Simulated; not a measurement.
**What a change does: single-point calculation on Ta3N2**

System: Ta3N2 (P-3m1, 5 atoms in the cell).
Method of run A: DFT r2SCAN, scalar-relativistic, plane waves, PAW, no spin polarisation.

The structure was built on a prototype by a generator; it need not be a known phase. Text and figures count atoms from 1; the logs count them from 0 in places.

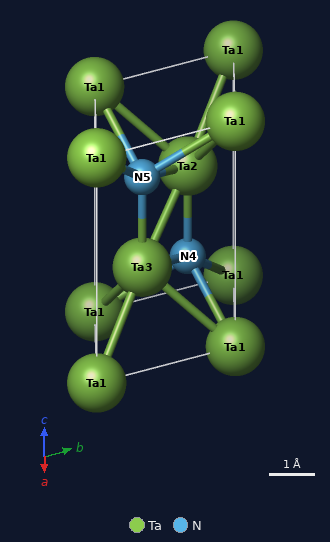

Fig. 1: The structure (ball-and-stick view of the cell of the calculation, seen at an oblique angle; atoms are numbered from 1 in the order of the input). Near neighbours in the crystal (not all of them lie inside the picture): Ta has 6 N at 2.49 Å and 6 Ta at 2.87 Å; Ta has 4 N at 2.17 to 2.24 Å and 6 Ta at 2.64 to 2.87 Å; N has 7 Ta at 2.17 to 2.49 Å.

**Input file, run A**
```yaml
crystal:
  lattice:
    - [3.5971261021, 0.0, 0.0]
    - [-1.7985630511, 3.115202585, 0.0]
    - [0.0, 0.0, 5.5965439101]
  atoms:
    - { symbol: Ta, position: [0.0, 0.0, 0.0] }
    - { symbol: Ta, position: [0.3333333333, 0.6666666667, 0.645] }
    - { symbol: Ta, position: [0.6666666667, 0.3333333333, 0.355] }
    - { symbol: "N", position: [0.3333333333, 0.6666666667, 0.245] }
    - { symbol: "N", position: [0.6666666667, 0.3333333333, 0.755] }
basis:
  ecutwfc: 500
kpoints:
  mp_grid: { grid: [6, 6, 4] }
hamiltonian:
  xc: r2scan
scf:
  occupations: { method: gaussian, width: 0.1 }
  lower_state_search: "off"
output:
  forces: true
  stress: true
  eigenvalues: true
```

Command:
```bash
dft run input.yaml --threads 1 --pin off --max-ram 2560MiB --backend cpu --events-out ev --progress --plain --runs-dir out
```

Hardware: 1 thread of Intel Xeon (Granite Rapids), 192 GiB of memory available, shared host.

**Output, shortened to warnings, some set-up lines, iterations and results (run A)**
```
Basis set: ecut = 500 eV, 1641 PW (Γ), exchange–correlation on 108×108×180 points (64 copies of the dense FFT grid, shifted against one another)
Symmetry: 12 space group operations
k-points: 24 of 144
Initial density: superposition of atomic densities (neutral atoms: chi_scale 0, normalization atom), corrected by the library's trained network
[...]
SCF iter   1: F=-30602.781337 eV  HF=-30602.625486 eV  |F-HF|=1.56e-1  |Δ(HF+E_count)|=         —  Δρ=1.04e-2  dr2=5.16e-2  dr2_τ=2.47e-1  ethr=1.77e-3  ⟨swp⟩=5.8  Hψ=3125  …
SCF iter   2: F=-30602.808836 eV  HF=-30602.811832 eV  |F-HF|=3.00e-3  |Δ(HF+E_count)|=   1.86e-1  Δρ=7.32e-3  dr2=2.02e-2  dr2_τ=1.98e-3  ethr=1.05e-4  ⟨swp⟩=2.3  Hψ=1491  …
SCF iter   3: F=-30602.813541 eV  HF=-30602.814539 eV  |F-HF|=9.98e-4  |Δ(HF+E_count)|=   2.71e-3  Δρ=2.94e-3  dr2=3.26e-3  dr2_τ=1.06e-3  ethr=4.12e-5  ⟨swp⟩=2.0  Hψ=1100  …
SCF iter   4: F=-30602.814864 eV  HF=-30602.815042 eV  |F-HF|=1.79e-4  |Δ(HF+E_count)|=   5.03e-4  Δρ=6.37e-4  dr2=4.23e-4  dr2_τ=7.02e-5  ethr=6.66e-6  ⟨swp⟩=2.0  Hψ=1077  …
SCF iter   5: F=-30602.815080 eV  HF=-30602.815136 eV  |F-HF|=5.55e-5  |Δ(HF+E_count)|=   9.33e-5  Δρ=4.01e-4  dr2=1.09e-4  dr2_τ=7.30e-6  ethr=8.64e-7  ⟨swp⟩=2.1  Hψ=1111  …
SCF iter   6: F=-30602.815142 eV  HF=-30602.815145 eV  |F-HF|=2.78e-6  |Δ(HF+E_count)|=   9.09e-6  Δρ=8.54e-5  dr2=5.83e-6  dr2_τ=4.84e-7  ethr=2.23e-7  ⟨swp⟩=2.0  Hψ=1094  …
SCF iter   7: F=-30602.815146 eV  HF=-30602.815146 eV  |F-HF|=1.23e-7  |Δ(HF+E_count)|=   1.32e-6  Δρ=1.78e-5  dr2=3.32e-7  dr2_τ=1.56e-8  ethr=1.19e-8  ⟨swp⟩=2.0  Hψ=1014  …
SCF iter   8: F=-30602.815146 eV  HF=-30602.815146 eV  |F-HF|=4.26e-9  |Δ(HF+E_count)|=   5.06e-8  Δρ=3.40e-6  dr2=1.32e-8  dr2_τ=4.48e-10  ethr=2.04e-10  ⟨swp⟩=8.4  Hψ=3073  …
SCF 1 converged in 8 iterations: F = -30602.815146 eV  dr2 = 1.32e-8
SCF converged after 8 iterations
Free energy (F): -30602.815146 eV
Harris-Foulkes:  -30602.815146 eV  (|F-HF|=4.26e-9)
Internal energy: -30602.802511 eV  (E = F + TS)
E sigma→0 (E₀):  -30602.808828 eV
Entropy (-TS):   -0.012636 eV (-2.527 meV/atom)
Fermi energy:    20.049273 eV
--- Per-component energies (eV) ---
  E_band       = -270.850853
  E_kinetic    = 1374.189741
  E_local      = -1915.294970  (includes V_loc(G=0)·N_el)
  E_nonlocal   = 138.134070
  E_hartree    = 665.387103
  E_xc         = -735.259011
  E_vxc        = -839.420818  (∫ρ·V_xc dr)
  E_paw        = -25528.479861  (= ΣΔE_a)
  E_vpaw       = -403.030728  (= ΣTr[D̂ρ^β])
  E_aug_tail   = 0.000247  (compensation charges beyond the density's cutoff)
  E_vtau       = 43.797405  (kinetic-family band-sum trace: ∫τ·v_τ [+ j·A + Jᵃ·Aᵃ] dr)
  E_ewald      = -4599.151859
  E_core_change = -2.327970  (= ΣΔE_core)
  E_smearing   = -0.012636  (= −TS)
  E_closure    = 0.000000  (closes the sum)
  Σ components = -30602.815146   (vs F -30602.815146, Δ=0.00e0)
--- Forces (eV/Å), atoms counted from 1 ---
  atom   1  Ta     0.00000000     0.00000000     0.00000000
  atom   2  Ta    -0.00000000    -0.00000000     3.05627043
  atom   3  Ta     0.00000000     0.00000000    -3.05627043
  atom   4  N     -0.00000000    -0.00000000    -0.26282517
  atom   5  N      0.00000000     0.00000000     0.26282517
  max |Σ_I F_I| component: 1.85e-17 eV/Å
--- Stress (GPa, compression-positive) ---
       -3.596792      -0.000000      -0.000000
        0.000000      -3.596792       0.000000
       -0.000000       0.000000      17.030200
  P = ⅓ Tr σ = 3.2789 GPa (32.789 kbar)
```

The input of run B differs as follows (lines with − go, lines with + come):
```diff
-    - { symbol: Ta, position: [0.0, 0.0, 0.0] }
-    - { symbol: Ta, position: [0.3333333333, 0.6666666667, 0.645] }
-    - { symbol: Ta, position: [0.6666666667, 0.3333333333, 0.355] }
+    - { symbol: Ta, position: [0.0, 0.0, 0.0], spin: 1.0 }
+    - { symbol: Ta, position: [0.3333333333, 0.6666666667, 0.645], spin: 1.0 }
+    - { symbol: Ta, position: [0.6666666667, 0.3333333333, 0.355], spin: 1.0 }
+  populations: true
+magnetization:
+  spin_polarized: true
```

How does run B compare with run A?

The energy is the same within 0.01 meV per atom. With spin allowed, the absolute moment of the cell comes to 0.00 μB. The SCF takes 19 iterations against 8. On the same kind of shared host run B took about 4.3 times as long. The two runs start from different initial densities, which also moves the count.

**Output, shortened to warnings, some set-up lines, iterations and results (run B)**
```
WARN: the starting moments were not kept: the SCF closed with an absolute magnetisation of 1.5e-5 μB, where they sum to 3 μB in size (3 sites). That is at most 0.1 of that sum. Measured as dr2_m measures the in/out step, that magnetisation stands 2.0e-11 eV from none, at or under the dr2_threshold of 1.0e-7 eV: it is no larger than a step whose dr2_m would equal this threshold. The system may …
Basis set: ecut = 500 eV, 1641 PW (Γ), exchange–correlation on 108×108×180 points (64 copies of the dense FFT grid, shifted against one another)
Symmetry: 12 space group operations
k-points: 24 of 144
Initial density: superposition of atomic densities (chi_scale 0.1, normalization cell, long waves kept (reshape's long-wave potential 0.02 eV rms))
[...]
SCF iter   1: F=-30599.868519 eV  HF=-30602.099389 eV  |F-HF|=2.23e0  |Δ(HF+E_count)|=         —  Δρ=5.13e-2 (↑4.39e-2 ↓5.13e-2)  dr2=4.04e0  dr2_τ=1.38e-1  dr2_m=7.93e-1  …
SCF iter   2: F=-30601.835278 eV  HF=-30602.362941 eV  |F-HF|=5.28e-1  |Δ(HF+E_count)|=   2.64e-1  Δρ=3.66e-2 (↑3.19e-2 ↓3.66e-2)  dr2=1.49e0  dr2_τ=1.69e-2  dr2_m=4.32e-1  …
SCF iter   3: F=-30602.711243 eV  HF=-30602.568969 eV  |F-HF|=1.42e-1  |Δ(HF+E_count)|=   2.06e-1  Δρ=2.40e-2 (↑2.17e-2 ↓2.40e-2)  dr2=2.05e-1  dr2_τ=1.02e-2  dr2_m=2.42e-1  …
SCF iter   4: F=-30602.781878 eV  HF=-30602.696613 eV  |F-HF|=8.53e-2  |Δ(HF+E_count)|=   1.28e-1  Δρ=1.66e-2 (↑1.55e-2 ↓1.66e-2)  dr2=4.78e-2  dr2_τ=2.50e-3  dr2_m=1.36e-1  …
SCF iter   5: F=-30602.802635 eV  HF=-30602.747345 eV  |F-HF|=5.53e-2  |Δ(HF+E_count)|=   5.07e-2  Δρ=1.17e-2 (↑1.17e-2 ↓1.15e-2)  dr2=3.33e-3  dr2_τ=1.28e-3  dr2_m=7.56e-2  …
[... 10 lines ...]
SCF iter  16: F=-30602.815146 eV  HF=-30602.815146 eV  |F-HF|=2.52e-8  |Δ(HF+E_count)|=   5.20e-7  Δρ=2.95e-6 (↑2.95e-6 ↓2.86e-6)  dr2=1.03e-8  dr2_τ=1.43e-10  dr2_m=3.62e-9  …
SCF iter  17: F=-30602.815146 eV  HF=-30602.815146 eV  |F-HF|=4.64e-8  |Δ(HF+E_count)|=   1.37e-8  Δρ=1.26e-6 (↑1.26e-6 ↓1.05e-6)  dr2=5.99e-10  dr2_τ=2.05e-11  …
SCF iter  18: F=-30602.815146 eV  HF=-30602.815146 eV  |F-HF|=2.67e-8  |Δ(HF+E_count)|=   2.10e-8  Δρ=6.89e-7 (↑6.89e-7 ↓5.17e-7)  dr2=1.93e-10  dr2_τ=8.07e-12  …
SCF iter  19: F=-30602.815146 eV  HF=-30602.815146 eV  |F-HF|=2.40e-9  |Δ(HF+E_count)|=   2.53e-8  Δρ=1.87e-7 (↑1.87e-7 ↓1.81e-7)  dr2=4.35e-11  dr2_τ=8.95e-13  …
SCF 1 converged in 19 iterations: F = -30602.815146 eV  dr2 = 4.35e-11
this state was not tested for a lower state beside it, because the mixer in use, unlike msr1, does not test its closes by its own steps (another_mixer; see scf.mixing.algorithm and scf.lower_state_search)
SCF converged after 19 iterations
Magnetization: 0.0000 μB (24.5000 up, 24.5000 down)
Absolute magnetization: 0.0000 μB (∫|ρ↑−ρ↓|, with the PAW one-centre terms)
Spin contamination: 0.0000 ħ² per cell (⟨S²⟩ above its minimum at these occupations)
Per-site moments (μB) at R_I (Å): [(3.192709000680062e-6, 1.0265505411961204), (6.712647417747565e-7, 0.8935261490419576), (6.712647418058349e-7, 0.8935261490419576), (-1.5417408350971903e-6, 0.8935261490419576), (-1.5417408350894837e-6, 0.8935261490419576)]
Free energy (F): -30602.815146 eV
Harris-Foulkes:  -30602.815146 eV  (|F-HF|=2.40e-9)
Internal energy: -30602.802511 eV  (E = F + TS)
E sigma→0 (E₀):  -30602.808828 eV
Entropy (-TS):   -0.012635 eV (-2.527 meV/atom)
Fermi energy:    20.049265 eV
--- Per-component energies (eV) ---
  E_band       = -270.851101
  E_kinetic    = 1374.189890
  E_local      = -1915.294794  (includes V_loc(G=0)·N_el)
  E_nonlocal   = 138.134100
  E_hartree    = 665.386776
  E_xc         = -735.259032
  E_vxc        = -839.420842  (∫ρ·V_xc dr)
  E_paw        = -25528.479869  (= ΣΔE_a)
  E_vpaw       = -403.030678  (= ΣTr[D̂ρ^β])
  E_aug_tail   = 0.000247  (compensation charges beyond the density's cutoff)
  E_vtau       = 43.797402  (kinetic-family band-sum trace: ∫τ·v_τ [+ j·A + Jᵃ·Aᵃ] dr)
  E_ewald      = -4599.151859
  E_core_change = -2.327970  (= ΣΔE_core)
  E_smearing   = -0.012635  (= −TS)
  E_closure    = 0.000000  (closes the sum)
  Σ components = -30602.815146   (vs F -30602.815146, Δ=0.00e0)
--- Forces (eV/Å), atoms counted from 1 ---
  atom   1  Ta    -0.00000000     0.00000000     0.00000000
  atom   2  Ta    -0.00000000    -0.00000000     3.05639373
  atom   3  Ta     0.00000000     0.00000000    -3.05639373
  atom   4  N     -0.00000000    -0.00000000    -0.26277842
  atom   5  N      0.00000000     0.00000000     0.26277842
  max |Σ_I F_I| component: 4.44e-16 eV/Å
--- Stress (GPa, compression-positive) ---
       -3.596585       0.000000      -0.000000
       -0.000000      -3.596585       0.000000
       -0.000000       0.000000      17.030003
  P = ⅓ Tr σ = 3.2789 GPa (32.789 kbar)
--- Löwdin populations: 5 sites ---
  site symbol       q [e]    m [muB]
     0     Ta     12.4100     0.0000
     1     Ta     12.4871     0.0000
     2     Ta     12.4871     0.0000
     3      N      5.6889    -0.0000
     4      N      5.6889    -0.0000
  spilling = 0.004857 (of n_electrons = 49.000000)
```

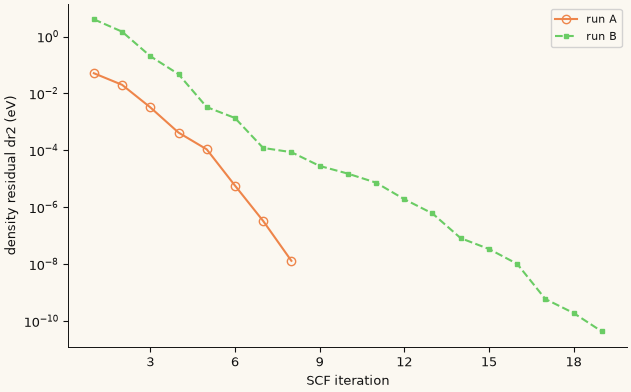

Fig. 2: Convergence of the two runs: density residual dr2 against the SCF iteration. Run A takes 8 iterations in all, and run B takes 19.

**The two runs side by side**

| quantity | run A | run B |
| --- | --- | --- |
| outcome | converged | converged |
| free energy per atom (eV) | −6120.5630 | −6120.5630 |
| energy per atom, smearing taken to zero (eV) | −6120.5618 | −6120.5618 |
| gap on the mesh (eV) | 0.00 | 0.00 |
| pressure (GPa) | 3.28 | 3.28 |
| largest force (eV/Å) | 3.056 | 3.056 |
| SCF iterations | 8 | 19 |
| irreducible k-points | 24 | 24 |
| plane waves at Γ | 1641 | 1641 |
| net moment of the cell (μB) | – | 0.00 |
| absolute moment of the cell (μB) | – | 0.00 |
| wall time (shared host) | 3.5 s | 15 s |

For both runs: Spin–orbit coupling is left out, which matters for Ta. For run A: The cell holds an odd number of electrons but the run has no spin polarisation. For run B: The electronic state found may not be the lowest one. Warnings: starting moments were lost or changed; no lower state was ruled out.
